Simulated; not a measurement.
ThSO: several calculations on one system

### Relaxation

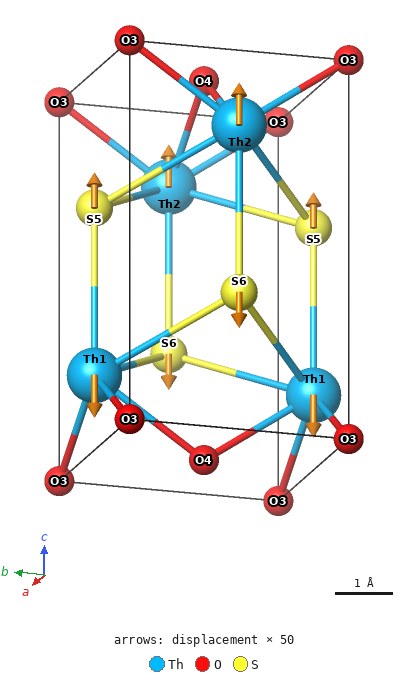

A relaxation of solid ThSO (built on the PbFCl type). The starting structure is drawn; orange arrows show the displacements (the part carried along by the change of the cell is left out), 50 times their true length.

Style: ball-and-stick. Shown: the cell of the calculation, from a free direction.

Case: volume × 1.070.

These are results of an electronic-structure code, DFT PBE, scalar-relativistic, plane waves, PAW, not measurements.

Input file:
```yaml
crystal:
  lattice:
    - [4.0599651069, 0.0, 0.0]
    - [0.0, 4.0599651069, 0.0]
    - [0.0, 0.0, 6.9706982454]
  atoms:
    - { symbol: Th, position: [0.5, 0.0, 0.1973647817] }
    - { symbol: Th, position: [0.0, 0.5, 0.8026352183] }
    - { symbol: O, position: [0.0, 0.0, 0.0] }
    - { symbol: O, position: [0.5, 0.5, 0.0] }
    - { symbol: S, position: [0.5, 0.0, 0.6392967571] }
    - { symbol: S, position: [0.0, 0.5, 0.3607032429] }
basis:
  ecutwfc: 420
  ecutrho_ratio: 4
kpoints:
  mp_grid: { grid: [6, 6, 4] }
hamiltonian:
  xc: pbe
scf:
  occupations: { method: gaussian, width: 0.05 }
output:
  forces: true
  stress: true
  eigenvalues: true
relax:
  f_tol: 0.01
  max_steps: 40
  cell: { stress_tol: 0.1, fix: [volume] }
```

Launched with:
```bash
dft run input.yaml --threads 4 --pin off --max-ram 8192MiB --backend cpu --events-out ev --progress --plain --runs-dir out
```

Q: What did the optimiser do to the structure, and how much energy did it gain?

A: The energy falls by 0.8 meV per atom in 3 accepted moves (5 points after the start). Largest force component: 0.24 eV/Å at the start, 0.0029 eV/Å at the end. Pressure: −8.12 GPa at the start and −7.62 GPa at the end. The line search rejected the trial step at point 1 of the run, counted from 0. The SCF was repeated once at an unchanged geometry on a basis and grid sized afresh for the cell, which shifted the energy by less than 0.05 meV per atom at most. The largest moves relative to the cell, 0.016 Å, are those of Th1 and Th2. Th1 goes along −c. Largest moves by element: Th 0.016 Å, S 0.013 Å. O stays in place. The drawn cell changes at constant volume: a = b 4.060 → 4.048 Å (−0.3 %), c 6.971 → 7.011 Å (+0.6 %). Near-neighbour distances that change, for instance: Th1–S5 3.081 → 3.127 Å, Th1–O3 2.452 → 2.443 Å, Th1–S5 (another image) 3.890 → 3.884 Å, Th1–S6 3.088 → 3.084 Å. The space group stays P4/nmm (No. 129).

### Relaxation

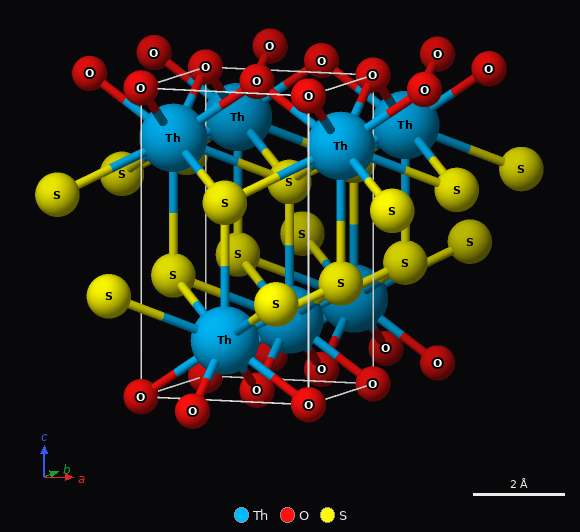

A crystal of ThSO (built on the PbFCl type) (coarse preliminary run), before the relaxation. The picture is a ball-and-stick view of the cell of the calculation, repeated 1 × 2 × 1 with one cell outlined, seen slightly off an axis.

Case: volume 18.147 Å^3/atom.

Theory: DFT PBE, scalar-relativistic, plane waves, PAW.

The input:
```yaml
crystal:
  lattice:
    - [3.9745280317, 0.0, 0.0]
    - [0.0, 3.9745280317, 0.0]
    - [0.0, 0.0, 6.8927543209]
  atoms:
    - { symbol: Th, position: [0.5, 0.0, 0.1954228473] }
    - { symbol: Th, position: [0.0, 0.5, 0.8045771527] }
    - { symbol: O, position: [0.0, 0.0, 0.0] }
    - { symbol: O, position: [0.5, 0.5, 0.0] }
    - { symbol: S, position: [0.5, 0.0, 0.6410646623] }
    - { symbol: S, position: [0.0, 0.5, 0.3589353377] }
basis:
  ecutwfc: 420
  ecutrho_ratio: 4
kpoints:
  mp_grid: { grid: [6, 6, 4] }
hamiltonian:
  xc: pbe
scf:
  occupations: { method: gaussian, width: 0.05 }
output:
  forces: true
  stress: true
  eigenvalues: true
relax:
  f_tol: 0.04
  max_steps: 40
  cell: { stress_tol: 0.4, fix: [volume] }
```

Launched with:
```bash
dft run input.yaml --threads 4 --pin off --max-ram 8192MiB --backend cpu --events-out ev --progress --plain --runs-dir out
```

> Predict the outcome.

The energy falls by 2.8 meV per atom in 1 accepted move (3 points after the start). Largest force component: 0.48 eV/Å at the start, 0.039 eV/Å at the end. Pressure: −0.87 GPa at the start and −1.74 GPa at the end. The line search rejected the trial step at point 1 of the run, counted from 0. At 1 point the geometry stayed and the basis and grid were re-selected for the new cell (energy shift of less than 0.05 meV per atom at most each time). The largest moves relative to the cell, 0.023 Å, are those of Th1, Th2, S5 and S6. Th2 goes along −c. By element the largest moves are Th 0.023 Å, S 0.023 Å. O stays in place. The drawn cell changes at constant volume: a = b 3.975 → 3.991 Å (+0.4 %), c 6.893 → 6.836 Å (−0.8 %). Among the contacts that change: Th1–S5 3.072 → 3.001 Å, Th1–O3 2.401 → 2.414 Å, Th1–S6 3.028 → 3.035 Å. The space group stays P4/nmm (No. 129).

Final geometry:

```
Th O S
1.0
     3.99106    0.00000    0.00000
     0.00000    3.99106    0.00000
     0.00000    0.00000    6.83578
Th O S
2 2 2
Direct
  0.50000 0.00000 0.19879
  0.00000 0.50000 0.80121
  0.00000 0.00000 0.00000
  0.50000 0.50000 0.00000
  0.50000 0.00000 0.63777
  0.00000 0.50000 0.36223
```

### A change

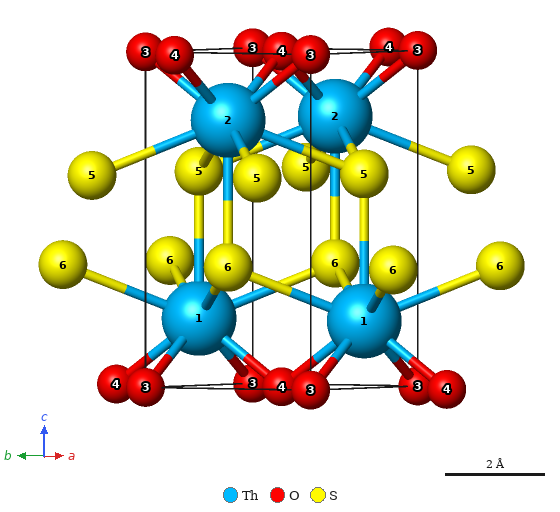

Reference structure: a crystal of ThSO (built on the PbFCl type). A ball-and-stick model of the cell of the calculation, seen from a free direction.

Level of theory: DFT PBE, scalar-relativistic, plane waves, PAW. (plane-wave cutoff 420 eV; k-point mesh 6 × 6 × 4; occupations gaussian; smearing width 0.05 eV; no spin polarisation)

Now this is done to it. The cell is strained by +2.0 % along b and none across it (volume +2.0 %), the atoms keeping their fractional coordinates. No relaxation follows.

**What is the effect?**

It costs 5.1 meV per atom. Pressure: 0.0 GPa before, −2.8 GPa after. The principal stresses (compression positive) are −1.8 GPa along a, −2.1 GPa along c, −4.5 GPa along b. The largest forces, 0.15 eV/Å, act on Th1 and Th2; on Th1 it points along −c. Among the bonded contacts that change: O–Th 2.408 → 2.408 to 2.440 Å, S–Th 3.021 → 3.047 Å. The space group (tolerance 0.01 Å) goes from P4/nmm (No. 129) to Pmmn (No. 59).

The changed structure in the same view:

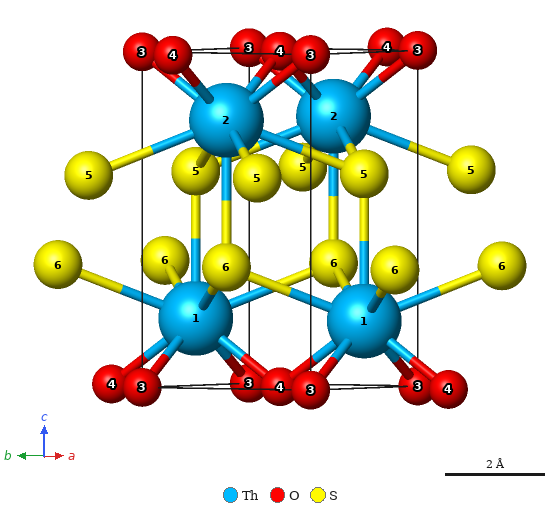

Wall time of the runs with 6 atoms in the input: PBE single point, 2.8 s; PBE fixed-volume relaxation (3 runs), 3.1 to 13 s each. They ran on 4 threads of Arm Neoverse V2. The times give a sense of scale, and aren't a controlled comparison. The hosts were shared, and the program was a development build.
